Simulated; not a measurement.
System: NiAs-type KF, space group P6_3/mmc, 4 atoms in the cell, relaxed with r2SCAN; a = 3.660 Å, c = 6.479 Å (hexagonal axes). Starting point: PBE, built-in PAW set, no spin polarisation, no spin-orbit coupling, 6×6×2 k mesh, 420 eV cutoff, fixed occupations. Many-body step: G0W0 with empty bands 122, screening cutoff 80 eV and frequency treatment contour deformation.

In PBE the smallest gap over these k points is 6.20 eV, with direct gaps of 6.20 eV at Γ, 7.67 eV at A and 8.30 eV at M.

Question: What does G0W0 give?

Answer: Over the k points that were corrected, the smallest gap goes from 6.20 eV in PBE (direct at Γ) to 9.54 eV in G0W0 (direct at Γ), a change of +3.34 eV (+54 %). Counted from the valence top, the lowest empty level moves by +3.34 eV at Γ, +3.54 eV at A and +4.08 eV at M; over the 14 points that were corrected the shifts run from +3.34 to +4.15 eV: a spread of 0.81 eV on a mean of 3.83 eV, so one scissor shift doesn't describe this level. The quasiparticle weight (renormalisation factor) lies between 0.79 and 0.89 for the top filled and first empty levels.

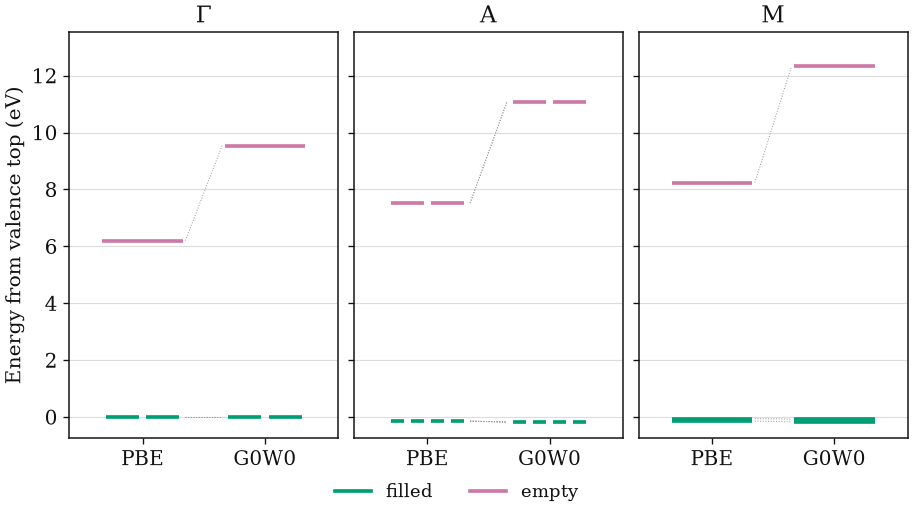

Levels at Γ, A and M in PBE and in G0W0, each set counted from its own valence top. Degenerate partners of corrected states are drawn at the same energy.

```csv
k point,PBE direct gap (eV),G0W0 direct gap (eV)
Γ,6.20,9.54
A,7.67,11.24
M,8.30,12.40
```

The k mesh is coarse (spacing up to 0.48 Å⁻¹), so the values aren't converged. The usual form of KF is rocksalt. Bands, cutoffs and mesh are finite, so these values aren't at the basis limit.

The run behind this (4 atoms in its input) took 32 s of wall time on 2 threads of Arm Neoverse V1, with a peak memory of 0.37 GiB. Launch command: `dft run input.yaml --threads 2 --pin off --max-ram 3686MiB --backend cpu --events-out ev --progress --plain --runs-dir out`. The host was shared with other jobs. The program was a development build.
